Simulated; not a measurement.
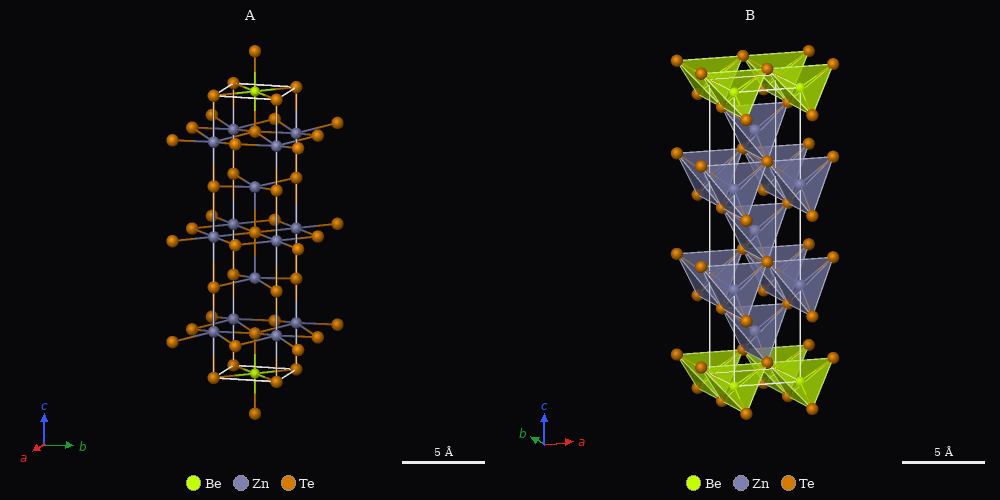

Two structures of BeZn$_{5}$Te$_{6}$, each relaxed to rest (conventional cells in solid outline, small ones repeated, not to one scale). Method: DFT PBE, scalar-relativistic, plane waves, PAW, without spin polarisation.

### State the structure in each panel.

A: 12 atoms a cell on a primitive tetragonal lattice, P4/mmm. B: 12 atoms a cell on a primitive tetragonal lattice, P-4m2.

### Which structure wins energetically, and by what margin?

B is lower, by 319 meV/atom at this level of theory (energies at zero smearing). Volumes: A 23.7, B 28.3 Å³/atom.

One or both may be structure types tried for this composition rather than known phases.

Of two timed runs behind this (inputs of 12 atoms), the shorter needed 2.2 min of wall time and the longer 2.5 min, on one thread of AMD EPYC 9R45 (Zen 5). The hosts were shared with other jobs. The program was a development build.
